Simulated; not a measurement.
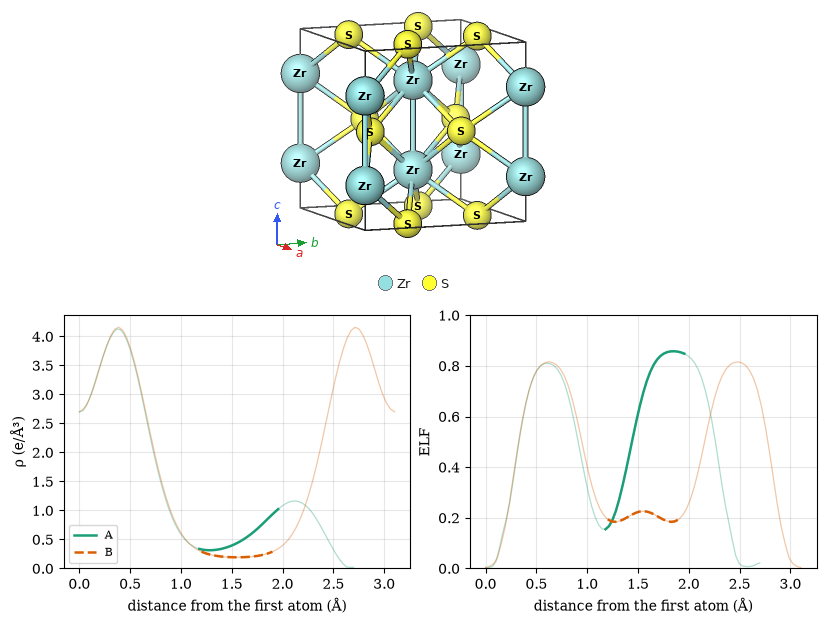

*ZrS2. Valence charge density (pseudo) and electron localisation function along straight lines between neighbouring atoms. Thin, pale parts lie inside the atomic spheres. The structure is drawn too.*

Space group I4/mcm (the run itself found Fmmm); a structure generated by program, which may or may not match a known phase.

Computed with DFT PBE, scalar-relativistic, plane waves, PAW.

In a PAW calculation such maps are meaningful between the atoms, not at the nuclei.

Question: Which curve belongs to which contact (Zr–S and Zr–Zr)? The first atom named is at distance zero.

Answer: Curve A: Zr–S (2.70 Å): ρ is about 0.32 e/Å³ halfway; the ELF peaks at about 0.85 in the valence shell of S, 0.8 Å from its nucleus, and is about 0.35 at the midpoint. Curve B: Zr–Zr (3.10 Å): ρ at the midpoint is about 0.19 e/Å³; the ELF is about 0.25 at the midpoint (no shared electron pair shows on this line).

The PBE single point behind this (6 atoms in its input) took 1.9 min of wall time on one thread of Intel Xeon Platinum 8375C (Ice Lake), with a peak memory of 1 GiB. The host was shared, so the time is rough. The program was a development build.
